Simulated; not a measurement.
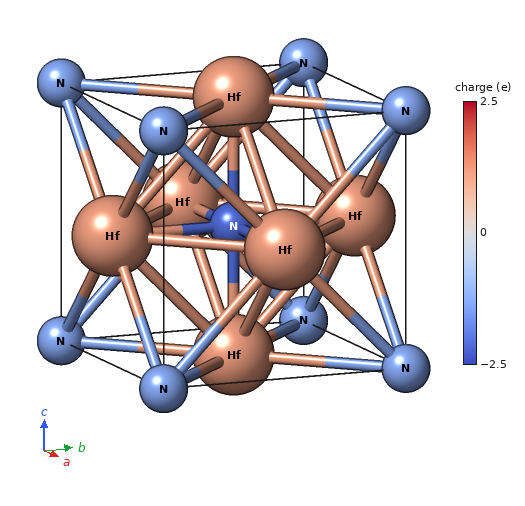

This ball-and-stick model is shown slightly off an axis. The wireframe shows the simulation cell. The atoms of this Hf3N2 cell are coloured by their Bader charge.

The calculation used DFT PBE, scalar-relativistic, plane waves, PAW, with plane waves up to 420 eV, 10×10×10 k-mesh, Gaussian smearing of 0.1 eV, no spin polarisation.

### Who donates electrons here and who accepts them?

Most positive: Hf; most negative: N. Charges: about Hf +1.1 e; N -2.1 to -1.2 e.

The structure was taken from a random cell made by a generator, so it need not be a real form of the compound. Earlier steps of the study, as a rule a relaxation of our own, may have changed the cell and positions, so they can lie some per cent off the listed ones. A calculation with the program used it as input.

Timing: a run of the PBE single point behind this (5 atoms in its input) took 84 s (wall time) on one thread of Arm Neoverse V1, with a peak memory of 0.5 GiB. The host was shared, and the program was a development build.
